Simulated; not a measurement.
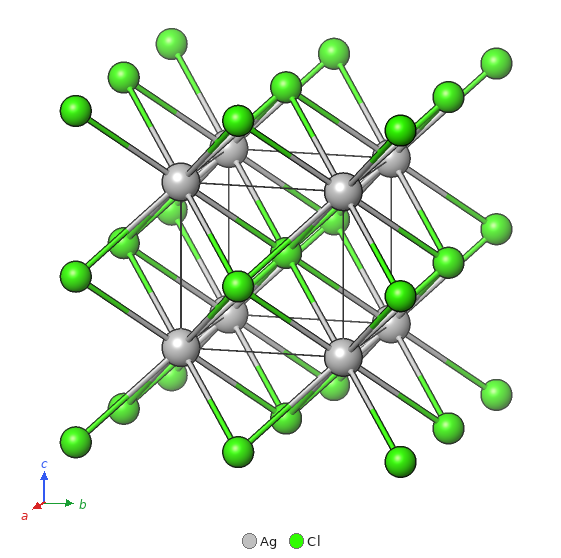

Crystal structure, ball-and-stick style, seen slightly off an axis. One unit cell is framed, with atoms on its boundary repeated. Bonds that leave the box are completed with the atoms at their other ends.

AgCl, a = 3.411 Å, b = 3.396 Å, c = 3.396 Å, α = 90.00°, β = 90.00°, γ = 90.00°. Strictly the space group is P4/mmm (No. 123, within 0.01 Å). It is a distorted form of a primitive cubic structure, space group Pm-3m (No. 221) within 0.25 Å: caesium chloride (CsCl, B2) type. It derives from a structure type filled with these elements by a generator (whether the compound takes this form wasn't checked). The cell was then strained or its atoms displaced on purpose. The program was used for an electronic-structure calculation on it.

This one geometry was computed with an electronic-structure code (DFT, plane waves, PAW) at three levels of theory: r2SCAN, HSE06 and PBE. It was relaxed with r2SCAN and then strained.

Q: Which level gives the highest pressure at this volume, and what does that say about its equilibrium volume?

A: Highest: HSE06 (1.0 GPa) and PBE (1.4 GPa), which points to the largest equilibrium volume. Lowest, with the smallest volume: r2SCAN (-0.3 GPa). Levels within 0.5 GPa of each other can't be told apart.

Q: How does the band gap change with the level of theory?

A: PBE: a gap of 0.58 eV, indirect; r2SCAN: a gap of 1.22 eV, indirect; HSE06: a gap of 2.00 eV, indirect.

Q: Collect the results in a table.

A:
| level | cutoff (eV) | k-mesh of the run's cell | gap (eV) | pressure (GPa) |
| --- | --- | --- | --- | --- |
| r2SCAN | 500 | 8×8×8 | 1.22 | -0.3 |
| HSE06 | 420 | 6×6×6 | 2.00 | 1.0 |
| PBE | 420 | 8×8×8 | 0.58 | 1.4 |

Gaps are taken on the k-mesh, the band path or extra points of each run.

Wall times with 2 atoms in the input: PBE single point, 2.3 s; r2SCAN single point, 5 s; HSE06 single point, 73 s. They ran on 4 threads (processor not recorded). Launch command: `dft run input.yaml --threads 4 --pin off --max-ram 3686MiB --backend cpu --events-out ev --progress --plain --runs-dir out`. This isn't a like-for-like benchmark. The program was a development build.
